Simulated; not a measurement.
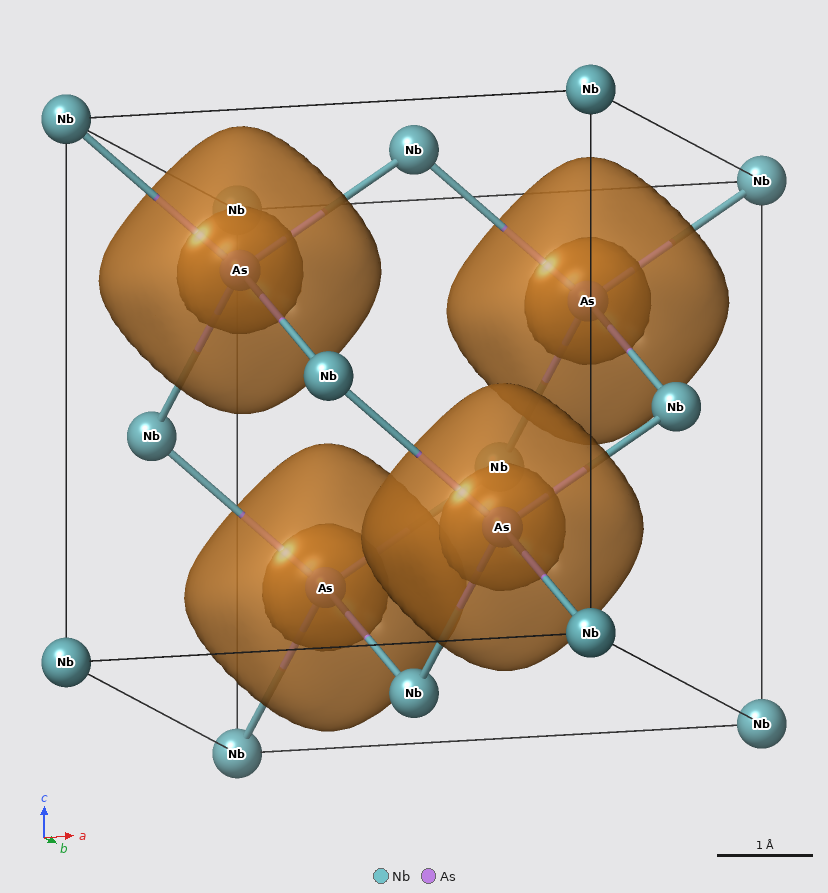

*NbAs. Isosurface of the electron localisation function at 0.55 (orange), seen at an oblique angle. Only the valence region is drawn (cores and ρ < 0.01 e/Å³ removed). Sticks mark near contacts.*

Space group F-43m; started from the zinc blende prototype, which need not be the ambient phase; the program warned that a starting moment wasn't kept; spin-polarised, but the moments vanished.

Level of theory: DFT PBE, scalar-relativistic, plane waves, PAW.

Core electrons are frozen (PAW), and the valence fields are smoothed inside the atomic spheres.

```
Nb As
1.0
     5.81356    0.00000    0.00000
     0.00000    0.00000   -5.81356
     0.00000    5.81356    0.00000
Nb As
4 4
Direct
  0.50000 0.50000 0.00000
  0.00000 0.50000 0.50000
  0.00000 0.00000 0.00000
  0.50000 0.00000 0.50000
  0.25000 0.75000 0.25000
  0.75000 0.75000 0.75000
  0.75000 0.25000 0.25000
  0.25000 0.25000 0.75000
```

> Identify the bonds, lone pairs and shells in this picture.

The ELF exceeds this value in four regions wrapped around As (the valence shell of each), counted in one cell of 8 atoms. Any copies at cell faces, edges or corners count once.

Values along some short contacts:
Nb–As (2.52 Å): the ELF is about 0.50 at the midpoint.

> Does the calculation give a band gap?

It is gapless in this calculation (a metal or semimetal).

Cost: a run of the PBE single point behind this (2 atoms in its input) needed 56 s on one thread of Arm Neoverse V1, with a peak memory of 0.4 GiB. The command was `dft run input.yaml --threads 1 --pin off --max-ram 2560MiB --backend cpu --events-out ev --progress --plain --runs-dir out`. The host was shared, and the program was a development build.
